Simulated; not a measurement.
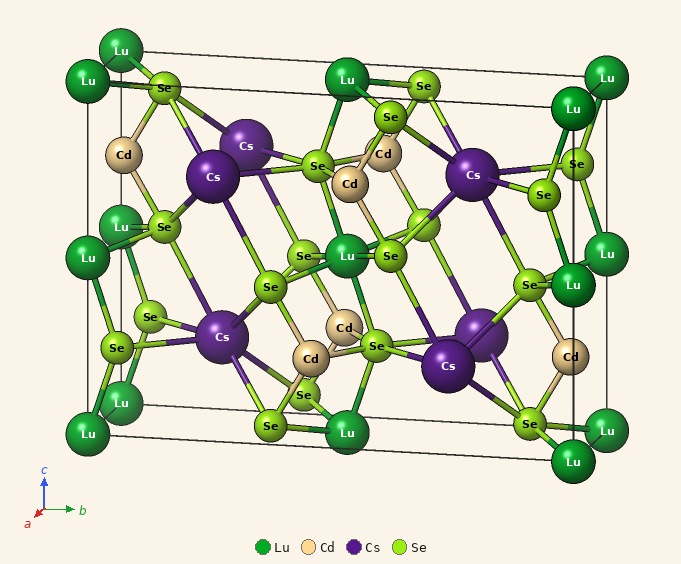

The figure gives a ball-and-stick picture of the atoms, viewed slightly off an axis. Lines trace the edges of the conventional unit cell. Cell: a = 4.40 Å, b = 15.78 Å, c = 11.44 Å, α = 90.00°, β = 90.00°, γ = 90.00°.

Where the cell comes from: a generated cell, made by putting these elements into a known structure type (the compound may or may not exist in this form). No relaxation was applied. It went into a calculation with the program.

> State composition, symmetry and coordination.

Its composition is CsLuCdSe3. It is base-centred orthorhombic, space group Cmcm (No. 63). One cell contains 4 Cs, 4 Lu, 4 Cd, 12 Se, 24 atoms in all. The Lu atoms are each bonded to six Se in an octahedral arrangement at about 3.0 Å. Cd bonds to four Se in a distorted tetrahedral arrangement at about 2.6 to 2.7 Å. Each Cs has eight Se at about 3.6 to 3.9 Å. Se takes two kinds of site: 4c with two Cs, two Lu and two Cd (about 3.6 Å to Cs, 3.0 Å to Lu, 2.7 Å to Cd); 8f with three Cs, two Lu and one Cd (about 3.8 to 3.9 Å to Cs, 3.0 Å to Lu, 2.6 Å to Cd). With all bonds counted the structure is a three-dimensional framework. Leaving out the bonds to Cs, what remains is LuCdSe3 layers parallel to (010).

Method used: unnamed code, DFT, PAW plane waves, r2SCAN. It ran with plane waves to 500 eV, k-points about 0.25 Å⁻¹ apart, Gaussian smearing of 0.24 eV, no spin polarisation.

> How large a gap does the method give, if there is one?

A semiconductor at this level, with a gap of 2.65 eV on the k-mesh.

> List the Bader charges.

Cs +0.82 e; Lu +1.98 e; Cd +0.69 e; Se -1.18 to -1.14 e.

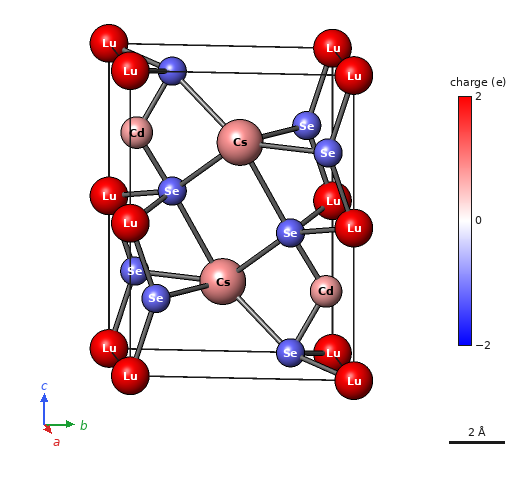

The atoms coloured by those charges. The run's cell of 12 atoms is drawn, so axes and origin can differ from the first picture.

> Can this geometry be taken as optimised?

No. The largest force is 0.90 eV/Å, on Se. The pressure is -3.1 GPa, so the cell would contract.

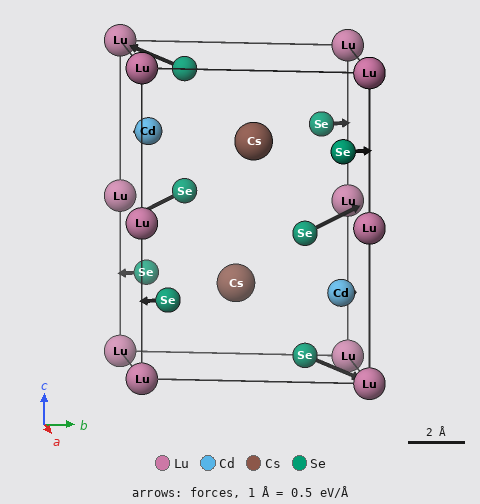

The forces as arrows. The run's cell of 12 atoms is drawn, so axes and origin can differ from the first picture.

Run time: the run behind this (12 atoms in its input) took 8.5 min of wall time on one thread (processor not recorded). The program was a development build.
